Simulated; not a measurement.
Geometry relaxation, with input and output: Cu (part 2 of 2)

Continued. System: Cu (3 atoms in the cell). Method: DFT, PBE, PAW with the program's default frozen-core files, scalar-relativistic, no spin polarisation; cutoff 420 eV, 9×9×12 k-mesh, Fermi–Dirac smearing of 0.05 eV. The structure was built on a prototype by a generator; it need not be a known phase. Its volume is 1.03 times that of the source entry. It belongs to a series of runs on one base structure; here: omega relaxed under pressure, PAW files.

Geometry of the input (Å; fractional positions):
```
4.0970  0.0000  0.0000
-2.0485  3.5481  0.0000
0.0000  0.0000  2.5402
Cu 0.0000  0.0000  0.0000
Cu 0.3333  0.6667  0.5000
Cu 0.6667  0.3333  0.5000
```

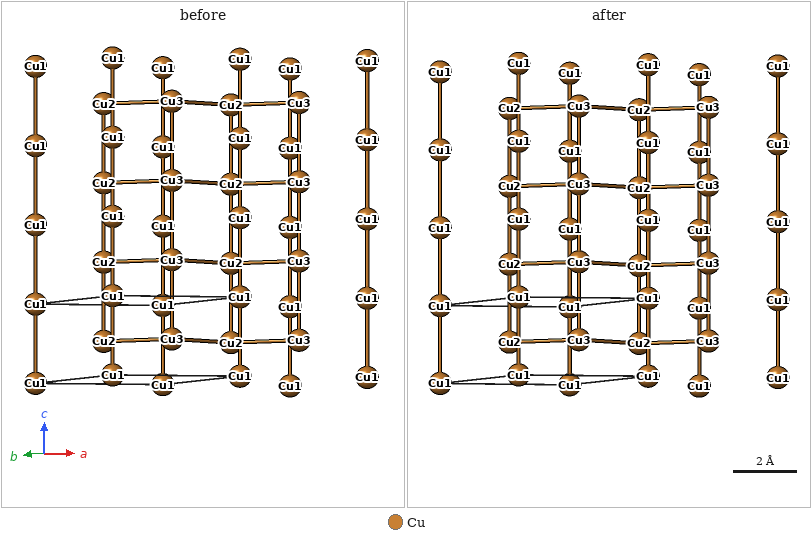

**Figure 1.** Before (left) and after (right) the relaxation, at one scale (ball-and-stick view of the cell of the calculation, repeated 2 × 1 × 4, seen at an oblique angle). After 4 geometry steps the energy has fallen by 8.3 meV per cell of the calculation. All forces vanish by symmetry, so only the cell relaxes. Pressure: −1.23 GPa at the start and −3.71 GPa at the end. No atom moves by more than 0.005 Å relative to the cell. The drawn cell changes as follows: a = b 4.097 → 4.171 Å (+1.8 %), c 2.540 → 2.497 Å (−1.7 %); the volume changes by +1.9 %. Among the contacts that change: Cu1–Cu1 2.540 → 2.497 Å, Cu2–Cu3 2.365 → 2.408 Å. The space group stays P6/mmm (No. 191). A last SCF at the same geometry on a re-selected plane-wave basis shifts the energy by −0.4 meV per cell of the calculation. (Atoms are counted from 1 in the order of the input.)

```
basis re-selected at this cell: Δ(F+E_penalty+E_count) = -3.715e-4 eV, ΔP = -0.009 GPa vs the last step (what re-selecting the basis moved, of the pressure what is left beyond the Pulay correction that the steps carried, after the strain that the cell walked since its last selection, with what the two solves' SCF thresholds leave and, on support functions, any second-order correction that the steps lacked; it is no measure of the basis error at this ecutwfc). This SCF's stress stands 2.15e-2 GPa from its target on what of the cell is left free (relax.cell.stress_tol is 3.00e-2 GPa) and its largest allowed force component is 4.78e-17 eV/Å (relax.f_tol is 5.00e-3 eV/Å): within both
SCF converged after 6 iterations
Free energy (F): -19875.280718 eV
Harris-Foulkes:  -19875.280718 eV  (|F-HF|=0.00e0)
Internal energy: -19875.273746 eV  (E = F + TS)
E sigma→0 (E₀):  -19875.277232 eV
Entropy (-TS):   -0.006972 eV (-2.324 meV/atom)
Fermi energy:    15.529611 eV
--- Per-component energies (eV) ---
  E_band       = -1140.614888
  E_kinetic    = 898.223179
  E_local      = -12511.127653  (includes V_loc(G=0)·N_el)
  E_nonlocal   = 1172.373570
  E_hartree    = 5502.751553
  E_xc         = -267.260431
  E_vxc        = -344.789545  (∫ρ·V_xc dr)
  E_paw        = -4991.459853  (= ΣΔE_a)
  E_vpaw       = -1360.798193  (= ΣTr[D̂ρ^β])
  E_aug_tail   = 0.000890  (compensation charges beyond the density's cutoff)
  E_ewald      = -9678.775001
  E_smearing   = -0.006972  (= −TS)
  E_closure    = -0.000000  (closes the sum)
  Σ components = -19875.280718   (vs F -19875.280718, Δ=0.00e0)
--- Forces (eV/Å), atoms counted from 1 ---
  atom   1  Cu     0.00000000     0.00000000     0.00000000
  atom   2  Cu    -0.00000000    -0.00000000     0.00000000
  atom   3  Cu     0.00000000     0.00000000     0.00000000
  max |Σ_I F_I| component: 9.25e-18 eV/Å
--- Stress (GPa, compression-positive) ---
       -3.721538       0.000000       0.000000
        0.000000      -3.721538       0.000000
        0.000000       0.000000      -3.685534
  P = ⅓ Tr σ = -3.7095 GPa (-37.095 kbar)
--- Band table (eV; the first three rows and the last of 84) ---
  k-point 0: bands = ["-96.9428", "-96.9268", "-96.8654", "-54.3518", "-54.3518", "-54.2831", "-54.2831", "-54.2691", "-54.2539", "-54.2233", "-54.2175", "-54.2175", "6.5620", "11.2581", "12.1102", "12.1102", "12.1243", "12.1672", "12.1672", "12.4678", "12.9029", "12.9029", "13.2700", "13.2700", "13.3197", "13.3197", "14.0340", "14.0340", "19.8970", "19.8970", "19.9168", "19.9168", "21.2525", "21.3964", "30.1530"]
  k-point 1: bands = ["-96.9424", "-96.9263", "-96.8650", "-54.3513", "-54.3513", "-54.2823", "-54.2823", "-54.2740", "-54.2587", "-54.2284", "-54.2175", "-54.2175", "6.7380", "11.3430", "12.0627", "12.0627", "12.1227", "12.1227", "12.2555", "12.5515", "12.8524", "12.8524", "13.3052", "13.3052", "13.3376", "13.3376", "14.0037", "14.0037", "20.0687", "20.0687", "20.1153", "20.1153", "21.3350", "21.4637", "28.2584"]
  k-point 2: bands = ["-96.9412", "-96.9252", "-96.8638", "-54.3500", "-54.3500", "-54.2873", "-54.2801", "-54.2801", "-54.2718", "-54.2421", "-54.2174", "-54.2174", "7.2564", "11.5668", "11.9236", "11.9236", "12.0049", "12.0049", "12.6242", "12.7897", "12.7897", "12.7982", "13.2516", "13.2516", "13.4621", "13.4621", "13.9410", "13.9410", "20.5653", "20.5653", "20.6887", "20.6887", "21.5919", "21.6725", "25.2348"]
  k-point 83: bands = ["-96.9284", "-96.9284", "-96.8593", "-54.3578", "-54.3350", "-54.3350", "-54.3077", "-54.3077", "-54.2927", "-54.2631", "-54.2164", "-54.2164", "10.9623", "11.6224", "11.6224", "11.8922", "11.9626", "11.9626", "12.6347", "12.6347", "13.0137", "13.0137", "13.2371", "14.0003", "14.0204", "14.1802", "14.1802", "16.1840", "17.8384", "17.8384", "19.4334", "19.4334", "20.5090", "28.1349", "29.0824"]
--- Relaxed structure (5 steps of the walk, 5 accepted, 1 SCFs on fresh bases) ---
  F+E_penalty+E_count = -19875.28071781 eV   max|allowed force component| = 4.780e-17 eV/Å   (the final SCF, on the basis selected at the relaxed cell)
  cell:  # Å, volume = 37.6206 Å³
    - [4.171211388997541, 2.939030867669293e-11, 0.0]
    - [-2.0856056945242236, 3.612375027412149, 0.0]
    - [0.0, 0.0, 2.496721725092643]
  atoms:
    - { symbol: Cu, position: [5.946180179368944e-35, 6.40808497411797e-35, 0.0] }
    - { symbol: Cu, position: [0.33333333333333326, 0.6666666666666665, 0.49999999999999994] }
    - { symbol: Cu, position: [0.6666666666666665, 0.33333333333333326, 0.49999999999999994] }
```

## File rho_z.tsv
```
# z_ang	rho[e/angstrom^3]
# format = dft-planar-average/11
# lattice	4.171211389	0.000000000	0.000000000
# lattice	-2.085605695	3.612375027	0.000000000
# lattice	0.000000000	0.000000000	2.496721725
# sites	3
# site	29	0.000000000	0.000000000	0.000000000
# site	29	-0.000000000	2.408250018	1.248360863
# site	29	2.085605694	1.204125009	1.248360863
0.000000	1.874024e0
0.138707	1.623502e0
0.277414	1.108191e0
0.416120	7.020923e-1
0.554827	5.547169e-1
0.693534	6.782424e-1
0.832241	1.139527e0
0.970947	2.021015e0
1.109654	3.078635e0
1.248361	3.586459e0
1.387068	3.078635e0
1.525774	2.021015e0
1.664481	1.139527e0
1.803188	6.782424e-1
1.941895	5.547169e-1
2.080601	7.020923e-1
2.219308	1.108191e0
2.358015	1.623502e0
```

## File v_z.tsv
```
# z_ang	v_es[eV]	v_tot[eV]
# format = dft-planar-average/11
# xc	pbe
# density_cutoff_ev	1680
# datasets	Cu=:simpson_from_first_knot:soft
# lattice	4.171211389	0.000000000	0.000000000
# lattice	-2.085605695	3.612375027	0.000000000
# lattice	0.000000000	0.000000000	2.496721725
# sites	3
# site	29	0.000000000	0.000000000	0.000000000
# site	29	-0.000000000	2.408250018	1.248360863
# site	29	2.085605694	1.204125009	1.248360863
0.000000	1.014716e1	-9.742371e-1
0.138707	1.019470e1	-8.397312e-1
0.277414	1.030440e1	-6.376614e-1
0.416120	1.013952e1	-9.029436e-1
0.554827	9.312271e0	-2.012938e0
0.693534	7.821540e0	-3.899003e0
0.832241	6.011401e0	-6.163026e0
0.970947	4.344834e0	-8.304514e0
1.109654	3.218177e0	-9.837106e0
1.248361	2.837519e0	-1.038427e1
1.387068	3.218177e0	-9.837106e0
1.525774	4.344834e0	-8.304514e0
1.664481	6.011401e0	-6.163026e0
1.803188	7.821540e0	-3.899003e0
1.941895	9.312271e0	-2.012938e0
2.080601	1.013952e1	-9.029436e-1
2.219308	1.030440e1	-6.376614e-1
2.358015	1.019470e1	-8.397312e-1
```

## Trajectory as extended XYZ (Å, eV, eV/Å), 6 frames, from step=1 to step=6
```
3
Lattice="4.0970 0.0000 0.0000 -2.0485 3.5481 0.0000 0.0000 0.0000 2.5402" Properties=species:S:1:pos:R:3:forces:R:3 step=1 energy=-19875.27203 pressure_GPa=-1.23
Cu    0.0000    0.0000    0.0000    0.0000   0.0000   0.0000
Cu    0.0000    2.3654    1.2701    0.0000   0.0000   0.0000
Cu    2.0485    1.1827    1.2701    0.0000   0.0000   0.0000
3
Lattice="4.1279 0.0000 0.0000 -2.0640 3.5749 0.0000 0.0000 0.0000 2.5237" Properties=species:S:1:pos:R:3:forces:R:3 step=2 energy=-19875.28064 pressure_GPa=-2.43
Cu    0.0000    0.0000    0.0000    0.0000   0.0000   0.0000
Cu    0.0000    2.3833    1.2619    0.0000   0.0000   0.0000
Cu    2.0640    1.1916    1.2619    0.0000   0.0000   0.0000
3
Lattice="4.1701 0.0000 0.0000 -2.0850 3.6114 0.0000 0.0000 0.0000 2.4916" Properties=species:S:1:pos:R:3:forces:R:3 step=3 energy=-19875.28252 pressure_GPa=-3.40
Cu    0.0000    0.0000    0.0000    0.0000   0.0000   0.0000
Cu    0.0000    2.4076    1.2458    0.0000   0.0000   0.0000
Cu    2.0850    1.2038    1.2458    0.0000   0.0000   0.0000
3
Lattice="4.1712 0.0000 0.0000 -2.0856 3.6124 0.0000 0.0000 0.0000 2.4973" Properties=species:S:1:pos:R:3:forces:R:3 step=4 energy=-19875.28013 pressure_GPa=-3.73
Cu    0.0000    0.0000    0.0000    0.0000   0.0000   0.0000
Cu    0.0000    2.4082    1.2487    0.0000   0.0000   0.0000
Cu    2.0856    1.2041    1.2487    0.0000   0.0000   0.0000
3
Lattice="4.1712 0.0000 0.0000 -2.0856 3.6124 0.0000 0.0000 0.0000 2.4967" Properties=species:S:1:pos:R:3:forces:R:3 step=5 energy=-19875.28035 pressure_GPa=-3.70
Cu    0.0000    0.0000    0.0000    0.0000   0.0000   0.0000
Cu    0.0000    2.4082    1.2484    0.0000   0.0000   0.0000
Cu    2.0856    1.2041    1.2484    0.0000   0.0000   0.0000
3
Lattice="4.1712 0.0000 0.0000 -2.0856 3.6124 0.0000 0.0000 0.0000 2.4967" Properties=species:S:1:pos:R:3:forces:R:3 step=6 energy=-19875.28072 pressure_GPa=-3.71
Cu    0.0000    0.0000    0.0000    0.0000   0.0000   0.0000
Cu    0.0000    2.4082    1.2484    0.0000   0.0000   0.0000
Cu    2.0856    1.2041    1.2484    0.0000   0.0000   0.0000
```

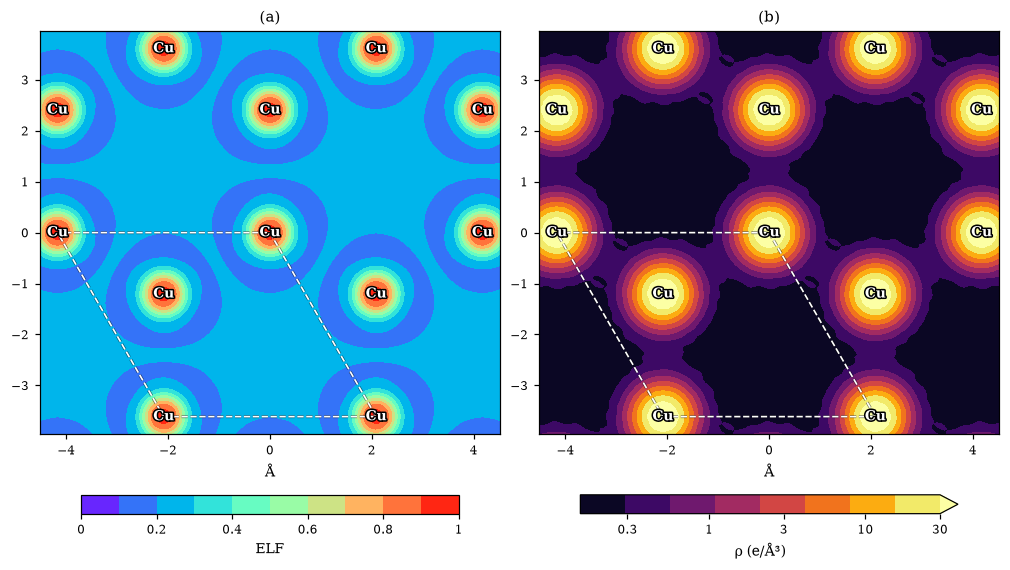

**Figure 2.** (a) electron localisation function; (b) valence pseudo-density on the (001) plane of the conventional cell. Atoms in the plane: Cu. Cu–Cu (2.41 Å): ρ at the midpoint is about 0.33 e/Å³; the ELF is about 0.20 at the midpoint; no shared electron pair. Away from the nuclei the density in this plane falls to 0.15 e/Å³ at its lowest. The strong features right at Cu lie inside the PAW spheres (semicore, d or f shells) and say nothing about bonding. The plotted fields are those of the smooth pseudo-waves, so they aren't physical inside the PAW spheres.

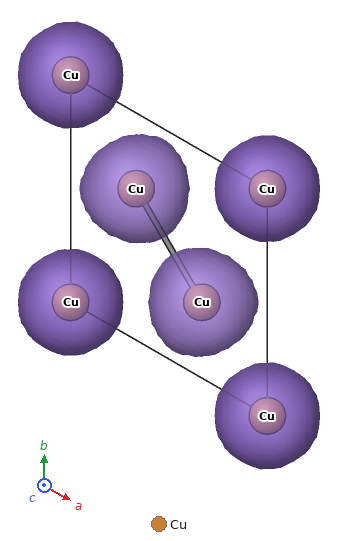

**Figure 3.** Isosurface of the valence charge density (pseudo) at 0.4 e/Å³ (purple), seen along the c axis. Sticks mark near contacts. The outline is the cell set on symmetry axes. At this value the density breaks into separate islands; it holds about 90 % of the electrons treated as valence (semicore included). It is pinched off along the Cu–Cu (2.41 Å) and Cu–Cu (2.50 Å) contacts. On the grid the lowest density along these lines, outside the cores, is 0.34 e/Å³ (Cu–Cu, 2.41 Å) and 0.28 e/Å³ (Cu–Cu, 2.50 Å).

Time and hardware: a run of the calculation behind this (3 atoms in its input) took 12 s of wall time on 2 threads of Intel Xeon Platinum 8488C (Sapphire Rapids), with a peak memory of 0.45 GiB. Command: `dft run input.yaml --threads 2 --pin off --max-ram 5120MiB --backend cpu --events-out ev --progress --plain --runs-dir out`. The host was shared with other jobs. The program was a development build.
